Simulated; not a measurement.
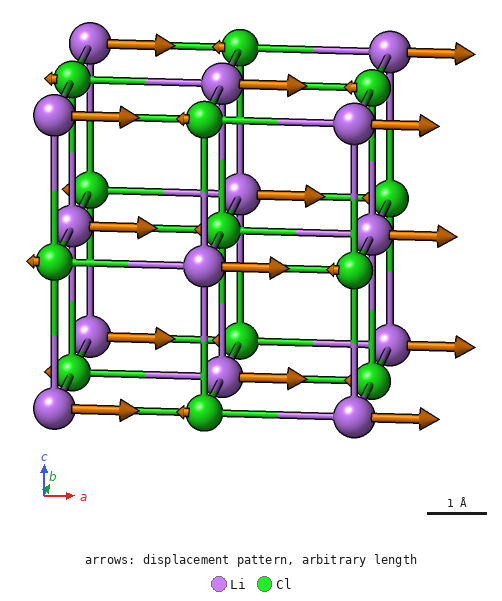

The lowest optical mode of solid LiCl (a generated structure), space group Fm-3m (No. 225), at the zone centre. The orange arrows give the relative displacements of the atoms. A ball-and-stick model of the conventional cell (4 times the calculation's cell), seen from a free direction. Lengths and directions refer to the drawn axes.

Theory: DFT PBE, scalar-relativistic, plane waves, PAW.

Input
```yaml
crystal:
  lattice:
    - [0.0, 2.5752045212, 2.5752045212]
    - [2.5752045212, 0.0, 2.5752045212]
    - [2.5752045212, 2.5752045212, 0.0]
  atoms:
    - { symbol: Li, position: [0.0, 0.0, 0.0] }
    - { symbol: Cl, position: [0.5, 0.5, 0.5] }
basis:
  ecutwfc: 420
kpoints:
  mp_grid: { grid: [8, 8, 8] }
hamiltonian:
  xc: pbe
scf:
  occupations: { method: fixed }
output:
  eigenvalues: true
phonons:
  method: dfpt
  dielectric: true
  rigid_motions: translations
  eigenvectors: true
  qmesh: [4, 4, 4]
  temperatures: { t_max: 1000, t_step: 100 }
  qpath:
    path:
      - [[0.0, 0.0, 0.0], [0.5, 0.0, 0.5], [0.625, 0.25, 0.625]]
      - [[0.375, 0.375, 0.75], [0.0, 0.0, 0.0], [0.5, 0.5, 0.5], [0.5, 0.25, 0.75], [0.5, 0.0, 0.5]]
    npoints: 8
```

Launched with:
```bash
dft run input.yaml --threads 1 --pin off --max-ram 2560MiB --backend cpu --events-out ev --progress --plain --runs-dir out
```

Frequencies are those without the non-analytic (LO–TO) term.

Question: Is the structure stable against all modes at this point?

Answer: Yes: this softest mode has a real frequency, and so have all others here. That speaks for this wave vector alone: the rest of the zone isn't judged here. This is the T₁u mode (triply degenerate; one member of the set is drawn) at 167 cm⁻¹, the only optical level, infrared-active by symmetry. The Li sublattice moves against the Cl sublattice, along a; it stretches short Cl–Li bonds (2.58 Å); the kinetic energy is shared as Li 84 %, Cl 16 %. Its infrared intensity is 17 (D/Å)²/amu for the set. The value is the transverse one; the longitudinal partner lies at 383 cm⁻¹.

The PBE phonon run behind this took 2.2 min (wall time) on one thread of Arm Neoverse V1, with a peak memory of 0.61 GiB. The host was shared, and the program was a development build.
